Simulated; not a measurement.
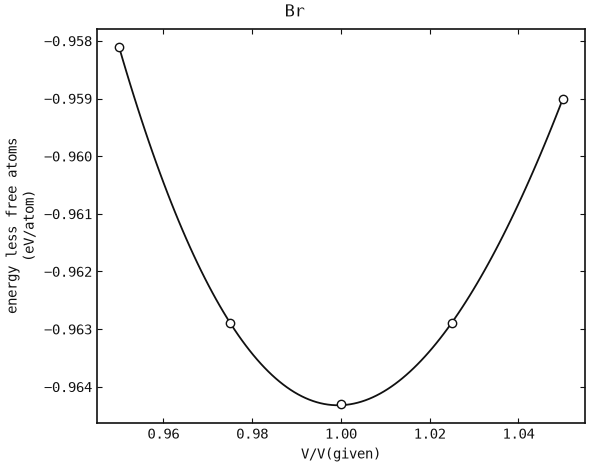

Plotted: energy less free atoms against V/V(given) for Br, space group Fm-3m (No. 225).

Structure:
```yaml
crystal:
  lattice:
    - [0.00000, 2.36166, 2.36166]
    - [2.36166, 0.00000, 2.36166]
    - [2.36166, 2.36166, 0.00000]
  atoms:
    - { symbol: Br, position: [0.00000, 0.00000, 0.00000] }
```

How it was computed, with an electronic-structure code: periodic Kohn-Sham DFT of a crystal at fixed atoms, scaled to the stated factor times the given cell; pressure positive in compression, energy less spherical unpolarised free atoms. Level: PBE.

- method: all-electron LAPW
- relativity: scalar
- k mesh: 16×16×16
- occupations: Fermi–Dirac
- smearing width: 0.03 eV
- basis error target: 0.25 (meV/atom)
- nucleus: Gaussian

V(given) is 26.34 Å³/atom.

From this curve and the settings, what does the calculation give for the pressure at the same points?

The pressure falls from 1.637 GPa at V/V(given) 0.950 to −1.218 GPa at 1.050, and changes sign near 0.999.

```json
{"V/V(given)": "0.950", "pressure (GPa)": "1.637"}
{"V/V(given)": "0.975", "pressure (GPa)": "0.742"}
{"V/V(given)": "1.000", "pressure (GPa)": "-0.020"}
{"V/V(given)": "1.025", "pressure (GPa)": "-0.669"}
{"V/V(given)": "1.050", "pressure (GPa)": "-1.218"}
```

Cost: 5 timed runs behind this took 8 to 11 s of wall time each (median 8.7 s), on one thread (processor not recorded). The program was a development build.
